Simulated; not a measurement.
## Band-structure calculation of B

The run: band-structure calculation of B (2 atoms in the cell). Method and program: DFT, PBE, PAW with the program's default frozen-core files, scalar-relativistic, no spin polarisation.

It belongs to a series of runs on one base structure; here: volume scaled by 0.4, PAW files.

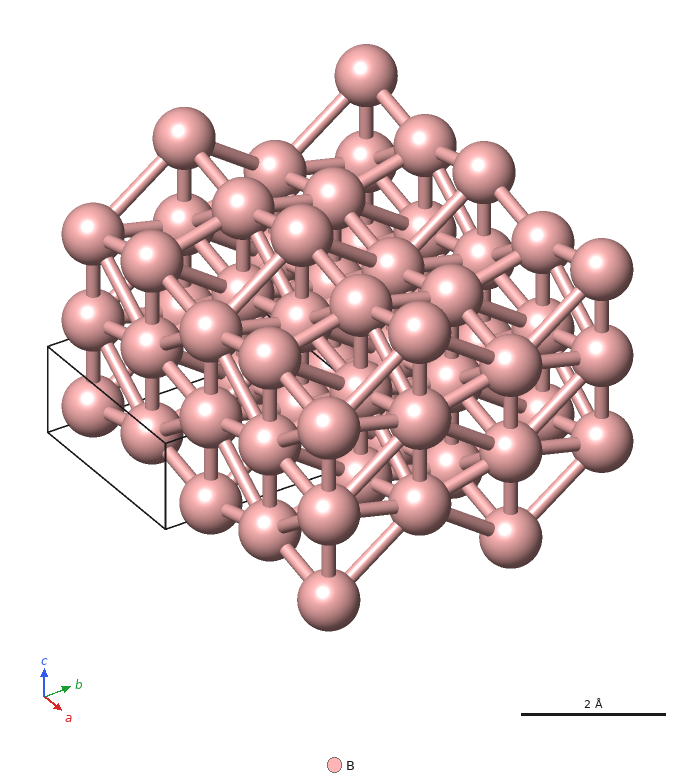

The input geometry (ball-and-stick view of the cell 2 times as large as that of the calculation, set on its symmetry axes, repeated 2 × 2 × 3, seen at an oblique angle). Near neighbours in the crystal (not all of them lie inside the picture): B has 10 B at 1.41 to 1.84 Å.

Summary

- outcome: converged
- space group (tolerance 0.01 Å): I4₁/amd (141)
- electrons treated: 6
- free energy: −302.2155 eV
- Fermi energy: 25.179 eV
- pressure: 589.52 GPa
- electronic character: metal
- largest force (length of the vector): under 0.001 eV/Å
- hardware: 1 thread of AMD EPYC (Zen 4), 64 GiB of memory available, shared host
- wall time: 3.1 s
- peak memory: 0.35 GiB

The cell is under a pressure of 590 GPa at this level, so it is not at its volume of zero pressure.

Input
```yaml
crystal:
  lattice:
    - [-1.5055928028, 1.5055928028, 0.7048948715]
    - [1.5055928028, -1.5055928028, 0.7048948715]
    - [1.5055928028, 1.5055928028, -0.7048948715]
  atoms:
    - { symbol: B, position: [-0.375, -0.125, -0.25] }
    - { symbol: B, position: [0.375, 0.125, 0.25] }
kpoints:
  mp_grid: { grid: [21, 21, 21] }
  band_path:
    path:
      - [0.0, 0.0, 0.0]
      - [0.0, 0.0, 0.5]
      - [-0.5, 0.5, 0.5]
      - [0.0, 0.0, 0.0]
      - [0.3047991283, 0.3047991283, -0.3047991283]
      - [-0.3047991283, 0.6952008717, 0.3047991283]
      - [-0.5, 0.5, 0.5]
      - [0.0, 0.0, 0.5]
      - [0.25, 0.25, 0.25]
    npoints: 8
scf:
  occupations: { method: fermi_dirac, width: 0.05 }
hamiltonian:
  xc: pbe
  pseudopotentials: { kind: paw }
output:
  forces: true
  stress: true
  eigenvalues: true
  populations: true
  dos: { projected: true, de: 0.2, e_range: [-14, 8] }
```

Command:
```bash
dft run input.yaml --threads 1 --pin off --max-ram 2048MiB --backend cpu --events-out ev --progress --plain --runs-dir out
```

What the program printed
```
Engine: dft, x86_64-unknown-linux-gnu
Pseudopotentials: kind: paw
Pseudopotential: B, paw, valence charge 3, recommended cutoff 420 eV (normal), B.paw
Functional definition: PBE
  parameter kappa = 0.804
  parameter beta = 0.06672455060314922
  exchange = pbe_x(kappa = kappa, mu = beta*pi^2/3)
  correlation = pbe_c(beta = beta)
Crystal: 2 atoms, lattice volume = 6.391 Å³
Basis set: ecut = 420 eV, 119 PW (Γ), exchange–correlation on 30×30×30 points (8 copies of the dense FFT grid, shifted against one another)
Bands: 7, of which v1, the nominal top of the filled ones, is band 3 counted from 1 (2 counted from 0)
Symmetry: 16 space group operations
Space group: I41/amd (ITA 141), of the structure as read, at distance tolerance 1.9e-5 Å
k-points: 726 of 9261
Non-local potential: B, projectors of the file, l = 0: 2, l = 1: 2, l = 2: 1
PAW form: soft (Blöchl's): semilocal exchange-correlation on the pseudo side does not see the compensation charge
PAW one-centre angular grid: B, 110 points (default); XC on 64 Gauss nodes
Initial density: superposition of atomic densities (neutral atoms: chi_scale 0, normalization atom), corrected by the library's trained network
Initial wavefunctions: pseudopotential atomic-orbital guess
Functional: x = pbe(κ = 0.804, μ = 0.2195149727645171), c = pbe(β = 0.06672455060314922)
SCF iter   1: F=—  HF=-302.220818 eV  |F-HF|=—  |Δ(HF+E_count)|=         —  Δρ=3.11e-2  dr2=2.27e-2  ethr=1.77e-3  ⟨swp⟩=4.7  Hψ=35827  notcnv=0
preconditioner: auto → none  [metal: Δε(μ)=0.021 eV  Ē_g=24.532 eV  σ=0.050 eV  W_gap=0.10  n_scr=0 (ndim 8)  ℏωp=36.0 eV  f_vac=0.000  D(μ)=0.33/eV (n_scr^D=4)]
SCF iter   2: F=—  HF=-302.216437 eV  |F-HF|=—  |Δ(HF+E_count)|=   4.38e-3  Δρ=1.50e-2  dr2=5.11e-3  ethr=3.79e-4  ⟨swp⟩=1.7  Hψ=11739  notcnv=0  defer=1
SCF iter   3: F=—  HF=-302.215486 eV  |F-HF|=—  |Δ(HF+E_count)|=   9.50e-4  Δρ=3.50e-4  dr2=1.79e-6  ethr=8.51e-5  ⟨swp⟩=2.0  Hψ=7419  notcnv=0  defer=17
SCF iter   4: F=—  HF=-302.215487 eV  |F-HF|=—  |Δ(HF+E_count)|=   2.90e-7  Δρ=5.32e-5  dr2=4.66e-8  ethr=2.98e-8  ⟨swp⟩=2.0  Hψ=7254  notcnv=0  defer=17
iter 5 did not close the SCF: its close was put off for the readings that it lacked (scf_convergence_deferred on its scf_iter line)
SCF iter   5: F=-302.215487 eV  HF=-302.215487 eV  |F-HF|=1.12e-10  |Δ(HF+E_count)|=   1.66e-8  Δρ=3.01e-6  dr2=1.73e-10  ethr=7.76e-10  ⟨swp⟩=1.1  Hψ=5097  notcnv=0  defer=17
SCF iter   6: F=-302.215487 eV  HF=-302.215487 eV  |F-HF|=3.41e-13  |Δ(HF+E_count)|=  5.57e-11  Δρ=2.76e-7  dr2=8.17e-13  ethr=2.89e-12  ⟨swp⟩=1.8  Hψ=19444  notcnv=0
SCF 1 converged in 6 iterations: F = -302.215487 eV  dr2 = 8.17e-13
  greatest PAW one-centre occupation: 0.708 electrons in one spin orbital (limit 2), on the B atom at site 1 (counted from 0), in its partial waves of l = 0
NSCF: frozen V_eff on 65 k-points
SCF converged after 6 iterations
Free energy (F): -302.215487 eV
Harris-Foulkes:  -302.215487 eV  (|F-HF|=3.41e-13)
Internal energy: -302.212761 eV  (E = F + TS)
E sigma→0 (E₀):  -302.214124 eV
Entropy (-TS):   -0.002726 eV (-1.363 meV/atom)
Fermi energy:    25.178742 eV
--- Per-component energies (eV) ---
  E_band       = 85.291662
  E_kinetic    = 141.650082
  E_local      = 10.900215  (includes V_loc(G=0)·N_el)
  E_nonlocal   = 30.401401
  E_hartree    = 0.860825
  E_xc         = -76.500838
  E_vxc        = -92.114196  (∫ρ·V_xc dr)
  E_paw        = -159.308041  (= ΣΔE_a)
  E_vpaw       = -7.267480  (= ΣTr[D̂ρ^β])
  E_aug_tail   = -0.000009  (compensation charges beyond the density's cutoff)
  E_ewald      = -250.216395
  E_smearing   = -0.002726  (= −TS)
  E_closure    = 0.000000  (closes the sum)
  Σ components = -302.215487   (vs F -302.215487, Δ=0.00e0)
--- Forces (eV/Å), atoms counted from 1 ---
  atom   1  B     -0.00000000    -0.00000000     0.00000000
  atom   2  B      0.00000000    -0.00000000     0.00000000
  max |Σ_I F_I| component: 2.78e-17 eV/Å
--- Stress (GPa, compression-positive) ---
      589.413215       0.000000       0.000000
        0.000000     589.413215       0.000000
        0.000000       0.000000     589.742980
  P = ⅓ Tr σ = 589.5231 GPa (5895.231 kbar)
--- Band table (eV; the first three rows and the last of 726) ---
  k-point 0: bands = ["-0.6028", "18.7734", "18.7734", "31.2021", "36.3760", "45.2308", "45.2308"]
  k-point 1: bands = ["-0.5521", "18.3616", "18.8457", "31.6477", "36.5124", "44.5849", "45.1107"]
  k-point 2: bands = ["-0.4001", "17.2905", "19.0620", "32.7389", "37.0017", "43.0006", "44.7649"]
  k-point 725: bands = ["7.5498", "7.7085", "16.5979", "16.7719", "52.5812", "52.7377", "56.5341"]
--- Löwdin populations: 2 sites ---
  site symbol       q [e]
     0      B      2.9842
     1      B      2.9842
  spilling = 0.005252 (of n_electrons = 6.000000)
```

File dos.tsv
```
# E-E_F[eV]	g_bin_mean(E)[states/eV]	N(E)
# format = dft-dos/2
# fermi_ev = 25.178742
# fermi_mp_grid = 21 21 21
# fermi_mp_shift = 0 0 0
# tetrahedron_fermi_ev = 25.176639
# g_bin_mean(E): the states in a bin one row spacing wide, centred on E, divided by that spacing. States that the method places at a single energy (under output.dos.method: tetrahedron, those of a tetrahedron whose four corners have one energy) are counted whole in the row whose bin holds that energy (on the edge of two bins, in the lower row). The sum of g_bin_mean over a run of rows, times the row spacing, is the number of states from half a spacing under the first of them to half a spacing over the last (a plain sum, not the trapezoid rule).
-14.000000	2.747359e-1	2.203857e0
-13.800000	2.822478e-1	2.259484e0
-13.600000	2.950932e-1	2.316982e0
-13.400000	3.168964e-1	2.378397e0
-13.200000	3.151975e-1	2.441723e0
-13.000000	3.125578e-1	2.504879e0
-12.800000	3.046899e-1	2.566730e0
-12.600000	2.857151e-1	2.625791e0
-12.400000	2.788387e-1	2.682040e0
-12.200000	2.576604e-1	2.736252e0
-12.000000	2.229068e-1	2.784670e0
-11.800000	1.988306e-1	2.826061e0
-11.600000	1.804649e-1	2.863986e0
-11.400000	1.681910e-1	2.898806e0
-11.200000	1.600424e-1	2.931545e0
-11.000000	1.501519e-1	2.962488e0
-10.800000	1.473432e-1	2.992160e0
-10.600000	1.456193e-1	3.021441e0
-10.400000	1.454657e-1	3.050515e0
-10.200000	1.483631e-1	3.079914e0
-10.000000	1.460017e-1	3.109400e0
-9.800000	1.456825e-1	3.138495e0
-9.600000	1.463735e-1	3.167687e0
-9.400000	1.467487e-1	3.197023e0
-9.200000	1.487082e-1	3.226523e0
-9.000000	1.498643e-1	3.256409e0
-8.800000	1.514905e-1	3.286513e0
-8.600000	1.580239e-1	3.316990e0
-8.400000	2.108818e-1	3.353145e0
-8.200000	2.497596e-1	3.399302e0
-8.000000	2.849253e-1	3.453043e0
-7.800000	3.073048e-1	3.513065e0
-7.600000	3.247743e-1	3.575826e0
-7.400000	3.405417e-1	3.642379e0
-7.200000	3.676464e-1	3.713242e0
-7.000000	3.968461e-1	3.788759e0
-6.800000	3.745608e-1	3.868199e0
-6.600000	3.617779e-1	3.941140e0
-6.400000	3.687656e-1	4.013265e0
-6.200000	3.727986e-1	4.088584e0
-6.000000	3.596687e-1	4.161889e0
-5.800000	3.443902e-1	4.232092e0
-5.600000	3.355811e-1	4.299944e0
-5.400000	3.312081e-1	4.366559e0
-5.200000	3.261368e-1	4.432422e0
-5.000000	3.187186e-1	4.496871e0
-4.800000	3.111126e-1	4.559881e0
-4.600000	3.047660e-1	4.621377e0
-4.400000	3.008103e-1	4.681908e0
-4.200000	2.960432e-1	4.741668e0
-4.000000	2.920076e-1	4.800401e0
-3.800000	2.889716e-1	4.858470e0
-3.600000	2.863563e-1	4.916045e0
-3.400000	2.824889e-1	4.972931e0
-3.200000	2.795671e-1	5.029198e0
-3.000000	2.770052e-1	5.084727e0
-2.800000	2.748868e-1	5.139948e0
-2.600000	2.726337e-1	5.194687e0
-2.400000	2.713190e-1	5.249031e0
-2.200000	2.753881e-1	5.303602e0
-2.000000	2.763864e-1	5.358946e0
-1.800000	2.735775e-1	5.413936e0
-1.600000	2.774944e-1	5.468751e0
-1.400000	2.873912e-1	5.525281e0
-1.200000	2.977254e-1	5.583347e0
-1.000000	3.080405e-1	5.644275e0
-0.800000	3.377918e-1	5.707930e0
-0.600000	3.765522e-1	5.780626e0
-0.400000	3.622927e-1	5.854638e0
-0.200000	3.660591e-1	5.927017e0
0.000000	3.717235e-1	6.000780e0
0.200000	3.849426e-1	6.076425e0
0.400000	4.023934e-1	6.154919e0
0.600000	4.280149e-1	6.237857e0
0.800000	4.864614e-1	6.327397e0
1.000000	5.711461e-1	6.435882e0
1.200000	4.623196e-1	6.542007e0
1.400000	3.930139e-1	6.625587e0
1.600000	3.619136e-1	6.700684e0
1.800000	3.339019e-1	6.770319e0
2.000000	2.998371e-1	6.833874e0
2.200000	2.767146e-1	6.891125e0
2.400000	2.609636e-1	6.944718e0
2.600000	2.655413e-1	6.996390e0
2.800000	2.746890e-1	7.053020e0
3.000000	2.319853e-1	7.102304e0
3.200000	2.232279e-1	7.147242e0
3.400000	2.094063e-1	7.191222e0
3.600000	1.906707e-1	7.230944e0
3.800000	1.781101e-1	7.267786e0
4.000000	1.661437e-1	7.302224e0
4.200000	1.549264e-1	7.334274e0
4.400000	1.456793e-1	7.364286e0
4.600000	1.386244e-1	7.392654e0
4.800000	1.339070e-1	7.419876e0
5.000000	1.297195e-1	7.446233e0
5.200000	1.268545e-1	7.471817e0
5.400000	1.364695e-1	7.497156e0
5.600000	1.722215e-1	7.528541e0
5.800000	1.858001e-1	7.564297e0
6.000000	1.955078e-1	7.602616e0
6.200000	2.045432e-1	7.642851e0
6.400000	2.160532e-1	7.684523e0
6.600000	2.324439e-1	7.729553e0
6.800000	2.378057e-1	7.776449e0
7.000000	2.579183e-1	7.825806e0
7.200000	2.951659e-1	7.881153e0
7.400000	3.124313e-1	7.942234e0
7.600000	3.204858e-1	8.005522e0
7.800000	3.264687e-1	8.070267e0
8.000000	3.394901e-1	8.136681e0
```

File populations.tsv
```
# site	symbol	l	j	q
# orbitals = lowdin
# n_electrons = 6.000000
# spilling = 0.005252
0	B	0_2S	-	0.472622
0	B	1_2P	-	2.511621
1	B	0_2S	-	0.472622
1	B	1_2P	-	2.511621
```

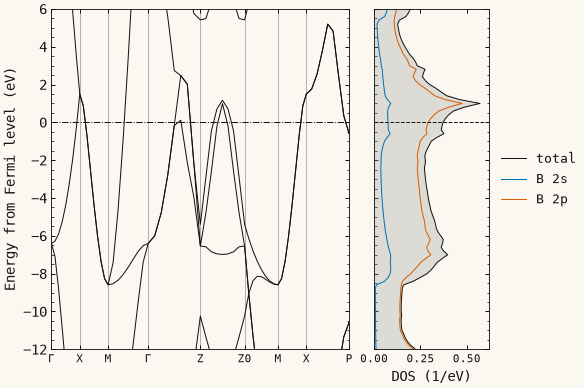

Band structure along Γ–X–M–Γ–Z–Z0–M–X–P and density of states (projected on Löwdin-orthogonalised atomic shells), with energies from the Fermi level. Bands cross the Fermi level: a metal at this level of theory.
